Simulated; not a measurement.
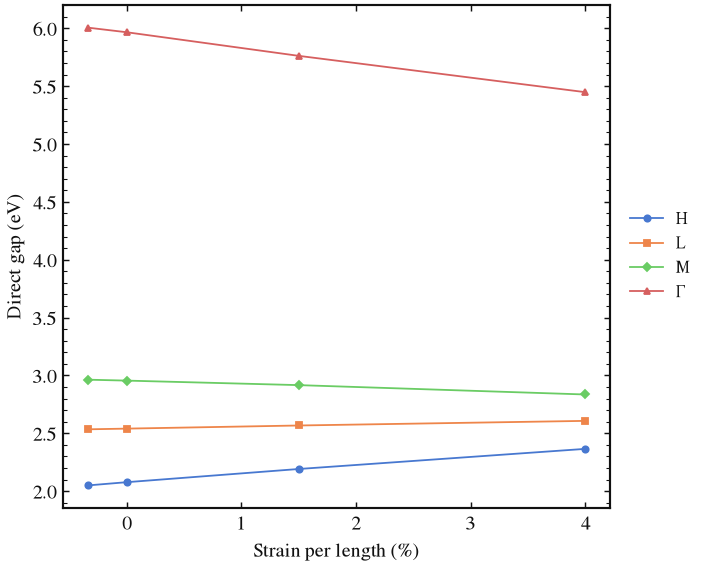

Direct gap at each named k point. The names follow the standardised cell of this lattice; in reduced coordinates of the cell that was run, H is (0.333, 0.333, 0.5), L is (0.5, 0, 0.5) and M is (0.5, 0, 0).

System: PbO (wurtzite type before relaxing), space group P6_3mc (No. 186), 4 atoms in the cell, relaxed with r2SCAN; unstrained, a = 4.197 Å, c = 5.622 Å (hexagonal axes). All lengths are scaled by the strain listed, and the atoms are relaxed again with r2SCAN. Points keep the names and reduced coordinates of the unstrained primitive cell. Computed with an electronic-structure code: PBE, built-in PAW set, no spin polarisation, no spin-orbit coupling, 12×12×4 k mesh, 420 eV cutoff, Fermi-Dirac smearing of 0.02 eV.

Q: How does each gap move from −0.34 % to +4 %?

A: H rises by 0.31 eV, L rises by 0.08 eV, M falls by 0.12 eV and Γ falls by 0.56 eV.

Q: How fast do these gaps move with strain?

A: Straight lines through the points have slopes of +73 at H, +17 at L, −30 at M and −129 at Γ (meV for each 1 % of strain).

The values:
```csv
strain,H (eV),L (eV),M (eV),Γ (eV)
−0.34 %,2.05,2.53,2.96,6.01
0 %,2.08,2.54,2.96,5.97
+1.5 %,2.19,2.57,2.92,5.76
+4 %,2.36,2.61,2.83,5.45
```

The smallest gap over all k points computed is 1.77, 1.79, 1.89 and 2.00 eV in turn; it lies up to 0.36 eV under the lowest value plotted. Spin-orbit coupling is left out, which matters for Pb. The usual form of PbO is litharge (tetragonal).

Time and hardware: 4 timed runs behind this (PBE single point; inputs of 4 atoms) needed 3.2 to 16 s of wall time each, on 2 to 4 threads (processor not recorded). Launch command of the longest: `dft run input.yaml --threads 2 --pin off --max-ram 2211MiB --backend cpu --events-out ev --progress --plain --runs-dir out`. The program was a development build.
